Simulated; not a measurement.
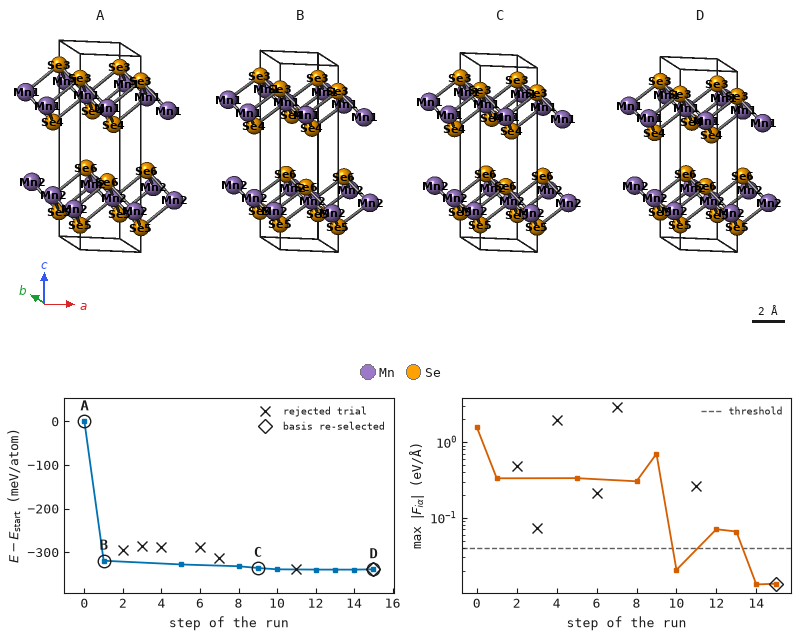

Frames of a relaxation of a crystal of MnSe₂ (a generated structure, set up in P-3m1) (coarse preliminary run), marked on the history of the run. A ball-and-stick model of the cell of the calculation, seen slightly off an axis.

Method: DFT PBE+D3(BJ), scalar-relativistic, plane waves, PAW.

Input file:
```yaml
crystal:
  lattice:
    - [3.86537315, 0.0, 0.0]
    - [-1.93268657, 3.34751134, 0.0]
    - [0.0, 0.0, 12.63697932]
  atoms:
    - { symbol: Mn, position: [0.33333333, 0.66666667, 0.75], spin: 4.0 }
    - { symbol: Mn, position: [0.66666667, 0.33333333, 0.25], spin: 4.0 }
    - { symbol: Se, position: [0.0, 0.0, 0.87536578] }
    - { symbol: Se, position: [0.66666667, 0.33333333, 0.62463422] }
    - { symbol: Se, position: [0.0, 0.0, 0.12463422] }
    - { symbol: Se, position: [0.33333333, 0.66666667, 0.37536578] }
basis:
  ecutwfc: 420
kpoints:
  mp_grid: { grid: [6, 6, 2] }
hamiltonian:
  xc: pbe
  dispersion: d3bj
scf:
  occupations: { method: gaussian, width: 0.1 }
  lower_state_search: "off"
output:
  forces: true
  stress: true
  eigenvalues: true
  populations: true
magnetization:
  spin_polarized: true
relax:
  adjacent_minimum: "off"
  f_tol: 0.04
  max_steps: 70
  cell: { stress_tol: 0.4 }
```

Launched with:
```bash
dft run input.yaml --threads 1 --pin off --max-ram 2560MiB --backend cpu --events-out ev --progress --plain --runs-dir out
```

### Describe the path.

The largest moves relative to the cell, 0.15 Å, are those of Se3 and Se5. Se5 goes along +c. By element the largest moves are Se 0.15 Å, Mn 0.09 Å. The volume changes by −18.7 %, with a = b 3.865 → 3.631 Å (−6.1 %), c 12.637 → 11.640 Å (−7.9 %). Some distances before and after: Mn1–Se3 2.737 → 2.521 Å, Mn1–Se4 2.737 → 2.528 Å. Among the angles between lasting bonds that change: Mn1–Se3–Mn1 89.8° → 92.1°, Se3–Mn1–Se3 89.8° → 92.1°, Se3–Mn1–Se4 90.2° → 88.0°. The space group stays P-3m1 (No. 164). Over 8 accepted moves (15 points after the start) the energy falls by 339 meV per atom. Largest force component: 1.6 eV/Å at the start, 0.013 eV/Å at the end. Pressure: −11.92 GPa at the start and −0.14 GPa at the end. The line search rejected the trial steps at points 2, 3, 4, 6, 7, 11 of the run, counted from 0. The SCF was repeated once at an unchanged geometry on a basis and grid sized afresh for the cell, which shifted the energy by 0.7 meV per atom at most. The run took 4.8 min on 1 thread of Arm Neoverse V2, with other jobs on the host, peak memory 0.57 GiB. From step 0 to 1: Se atoms move most (0.15 Å), volume −13.3 %, energy −319 meV per atom. From step 1 to 9: Se atoms move most (0.09 Å), volume −4.5 %, energy −16.6 meV per atom. From step 9 to 15: Se atoms move most (0.10 Å), volume −1.8 %, energy −3.1 meV per atom.

| step | E − E(0), meV/atom | largest force component, eV/Å | pressure, GPa | volume, Å³/atom | note |
| --- | --- | --- | --- | --- | --- |
| 0 | 0.00 | 1.5759 | -11.92 | 27.252 |  |
| 1 | -319.30 | 0.3320 | -5.28 | 23.615 |  |
| 2 | -294.46 | 0.4839 | 1.66 | 20.889 | rejected |
| 3 | -285.98 | 0.0729 | -2.22 | 22.297 | rejected |
| 4 | -287.51 | 1.9442 | 15.37 | 22.934 | rejected |
| 5 | -327.83 | 0.3335 | -4.68 | 23.280 |  |
| 6 | -287.01 | 0.2136 | 1.98 | 22.083 | rejected |
| 7 | -313.88 | 2.9380 | 26.18 | 22.596 | rejected |
| 8 | -331.93 | 0.3031 | -4.00 | 23.060 |  |
| 9 | -335.92 | 0.7004 | 5.45 | 22.558 |  |
| 10 | -339.03 | 0.0205 | -0.87 | 22.468 |  |
| 11 | -339.02 | 0.2650 | 2.03 | 22.167 | rejected |
| 12 | -339.60 | 0.0705 | 0.30 | 22.244 |  |
| 13 | -339.67 | 0.0657 | 0.46 | 22.161 |  |
| 14 | -339.70 | 0.0131 | -0.13 | 22.144 |  |
| 15 | -339.02 | 0.0134 | -0.14 | 22.144 | same geometry, new basis |
